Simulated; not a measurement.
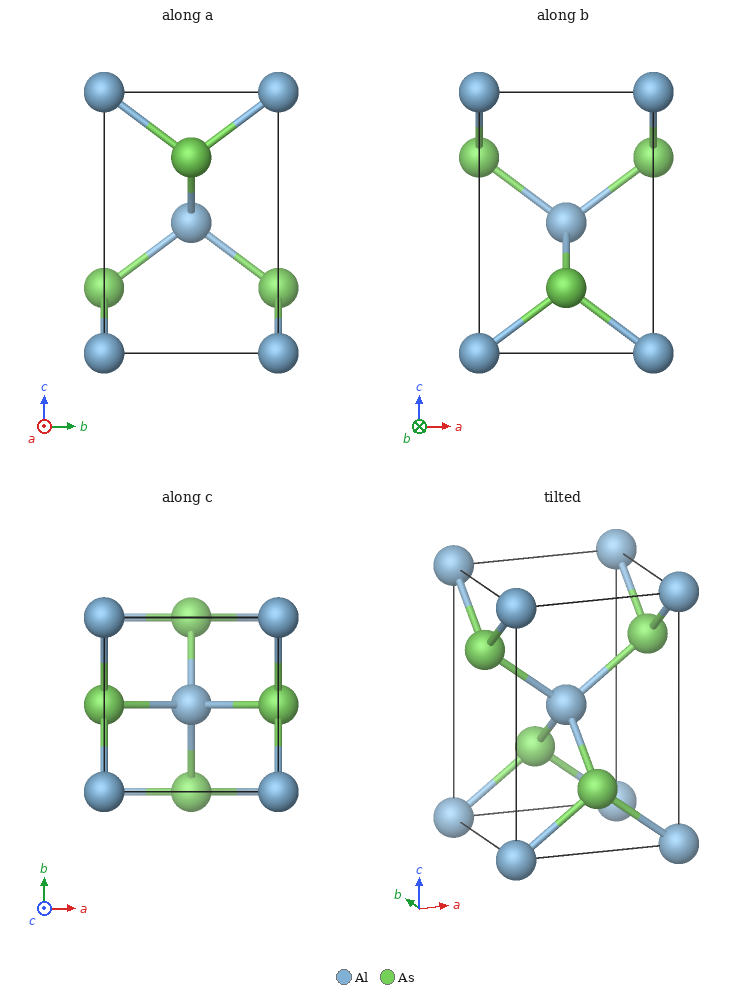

Shown here is a ball-and-stick view of the crystal, taken along the a axis, along the b axis, along the c axis and slightly off an axis. Atoms at the boundary of the conventional unit cell (the box) are drawn once for each face, edge or corner they touch.

Lattice parameters: a = 3.894 Å, b = 3.894 Å, c = 5.835 Å, α = 90.00°, β = 90.00°, γ = 90.00°. Put a along x and b in the xy plane.

Question: Record the structure as a POSCAR file.

Answer:
```
Al As
1.0
     3.894    0.000    0.000
     0.000    3.894    0.000
     0.000    0.000    5.835
Al As
2 2
Direct
  0.0000 0.0000 0.0000
  0.5000 0.5000 0.5000
  0.5000 0.0000 0.2500
  0.0000 0.5000 0.7500
```

Origin of the cell: a structure type filled with these elements by a generator (whether the compound takes this form wasn't checked). Earlier steps of the study may have refined or changed the cell and positions. A calculation with the program used it as input.

Cost: the run behind this (2 atoms in its input) took 11 s of wall time on one NVIDIA H100 GPU, with 2 threads of AMD EPYC 7R13 (Zen 3). The host was shared, and the program was a development build.
